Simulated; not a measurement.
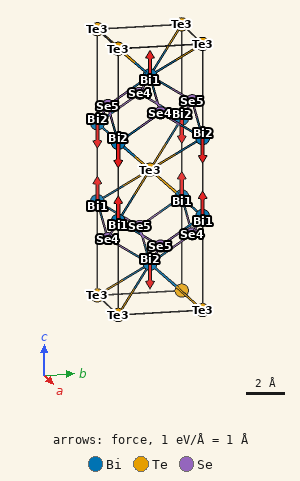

Starting geometry of crystalline Bi2TeSe2 (built on the Bi2SeO2-139 type type) with the computed forces as red arrows. Style: ball-and-stick. Shown: the conventional cell (2 times the calculation's cell), slightly off an axis. Lengths and directions refer to the drawn axes.

The calculation used DFT, PBEsol, plane waves, PAW.

Input
```yaml
crystal:
  lattice:
    - [-2.3325883, 2.3325883, 7.34247836]
    - [2.3325883, -2.3325883, 7.34247836]
    - [2.3325883, 2.3325883, -7.34247836]
  atoms:
    - { symbol: Bi, position: [0.35273068, 0.35273068, 0.0] }
    - { symbol: Bi, position: [0.64726932, 0.64726932, 0.0] }
    - { symbol: Te, position: [0.0, 0.0, 0.0] }
    - { symbol: Se, position: [0.25, 0.75, 0.5] }
    - { symbol: Se, position: [0.75, 0.25, 0.5] }
kpoints:
  mp_grid: { grid: [6, 6, 6] }
hamiltonian:
  xc: pbesol
scf:
  occupations: { method: fermi_dirac, width: 0.03 }
relax:
  f_tol: 0.01
  cell: {}
  max_steps: 120
```

Run as
```bash
dft run input.yaml --threads 2 --pin off --max-ram 2211MiB --backend cpu --events-out ev --progress --plain --runs-dir out
```

What follows when this structure is relaxed?

It isn't relaxed: the largest force vector, on Bi atoms, is 1.44 eV/Å. The atoms end up moving mostly along the starting forces (cosine between the two patterns 1.00). The energy falls by 0.576 eV per cell of the calculation in 5 accepted moves (6 points after the start). The largest force component goes from 1.4 to 0.0057 eV/Å. Pressure: 1.47 GPa at the start and −0.02 GPa at the end. At 1 point the geometry stayed and the basis and grid were re-selected for the new cell (energy shift of 1.4 meV per cell of the calculation at most each time). The largest moves relative to the cell, 0.23 Å, are those of Bi1 and Bi2. Bi2 goes along −c. Se and Te stay in place. The drawn cell changes as follows: a = b 4.665 → 4.735 Å (+1.5 %), c 14.685 → 13.102 Å (−10.8 %); the volume changes by −8.1 %. Among the contacts that change: Bi1–Te3 3.944 → 3.756 Å, Bi1–Se4 2.778 → 2.842 Å. The space group stays I4/mmm (No. 139). The run took 22 s on 2 threads of Intel(R) Xeon(R) 6975P-C (Granite Rapids), on a shared host, peak memory 0.62 GiB.
